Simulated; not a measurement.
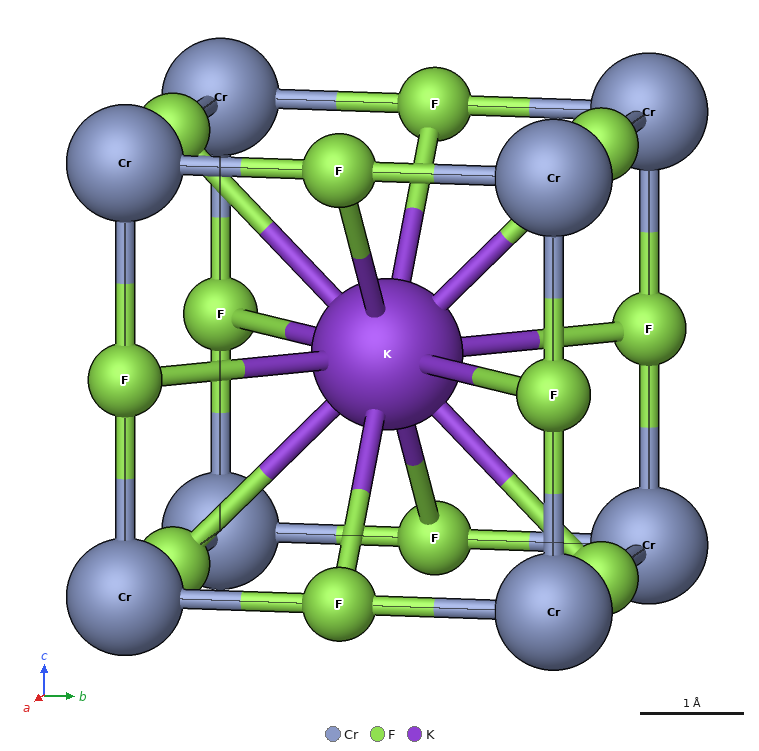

This ball-and-stick model is shown slightly off an axis. The frame is the conventional unit cell; atoms at its boundary are shown with their periodic copies. Cell: a = 4.30 Å, b = 4.30 Å, c = 4.30 Å, α = 90.00°, β = 90.00°, γ = 90.00°.

Origin: a generated cell, made by putting these elements into a known structure type (the compound may or may not exist in this form); unrelaxed. It was the input of a calculation with the program.

### Give a description of the structure.

The material is KCrF3. Its lattice is primitive cubic, its space group Pm-3m (No. 221). The prototype is cubic perovskite. The cell holds 5 atoms (1 K, 1 Cr, 3 F), Z = 1. The Cr atoms are each bonded to six F in an octahedral arrangement at about 2.2 Å. The neighbours of F are four K and two Cr in a distorted octahedral arrangement (about 3.0 Å to K, 2.2 Å to Cr). Each K has twelve F in a cuboctahedral arrangement at about 3.0 Å. The bonds build a three-dimensional framework.

The numbers come from an electronic-structure code, DFT, PAW plane waves, PBE+U, spin-orbit, using a kinetic-energy cutoff of 420 eV, k-point mesh 6×6×6, Fermi-Dirac smearing of 0.01 eV, U_eff = 5.22 eV on Cr d, no moments seeded, so the run stays non-magnetic, spinor wavefunctions.

### What is the band gap, if any?

An insulator at this level, with a gap of 3.42 eV on the k-mesh.

### State the Bader charges by element.

K +0.90 e; Cr +1.58 e; F -0.83 e.

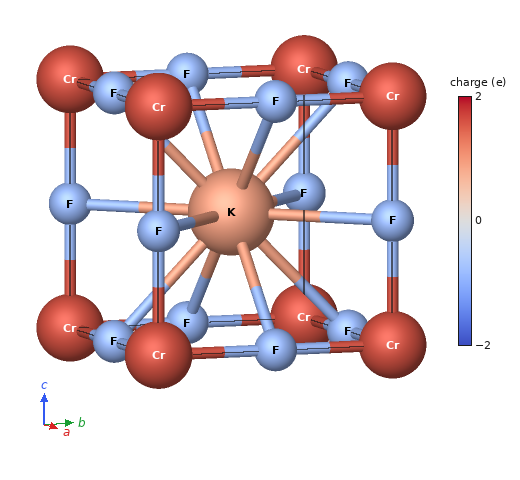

The atoms coloured by those charges. The run's cell of 5 atoms is drawn.

### Is this an equilibrium geometry for the method given?

No. All forces vanish to within 0.01 eV/Å. The pressure is -5.6 GPa, so the cell would contract.

Timing: the run behind this (5 atoms in its input) needed 51 s of wall time on 2 threads (processor not recorded). The program was a development build.
